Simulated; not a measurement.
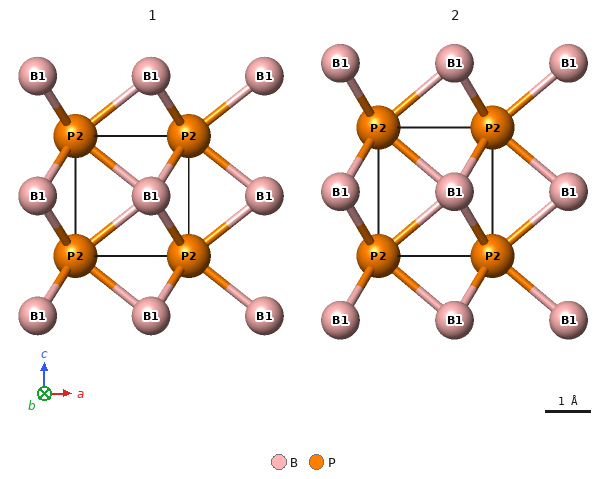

Two geometries of solid BP (a generated structure, set up in P-6m2) (coarse preliminary run), drawn at one scale. One is the start of a relaxation, the other its converged end. Style: ball-and-stick. Shown: the cell of the calculation, along the b axis.

The calculation used DFT PBE, scalar-relativistic, plane waves, PAW. Set-up: plane-wave cutoff 420 eV; k-point mesh 6 × 6 × 6; occupations gaussian; smearing width 0.1 eV; no spin polarisation; cell and atoms relaxed; force threshold 0.04 eV/Å; at most 70 steps.

Which of the two is the end point?

Answer. Structure 1 is the relaxed one. No atom moves by more than 0.005 Å relative to the cell. Cell: a = b 2.985 → 2.968 Å (−0.6 %), c 2.911 → 2.718 Å (−6.6 %). Volume −7.7 %. Near-neighbour distances that change, for instance: B1–P2 2.256 → 2.187 Å. Among the angles between lasting bonds that change: P2–B1–P2 80.4° → 76.8°, B1–P2–B1 80.4° → 76.8°, B1–P2–B1 82.8° → 85.5°. The space group stays P-6m2 (No. 187). Over 5 accepted moves (6 points after the start) the energy falls by 78.4 meV per atom. All forces vanish by symmetry, so only the cell relaxes. The pressure goes from −11.94 to 0.00 GPa. The SCF was repeated once at an unchanged geometry on a basis and grid sized afresh for the cell, which shifted the energy by 0.3 meV per atom at most. Cost: 2.6 s on 1 thread of AMD EPYC 9R45 96-Core Processor (Zen 5), on a shared host, peak memory 0.31 GiB.
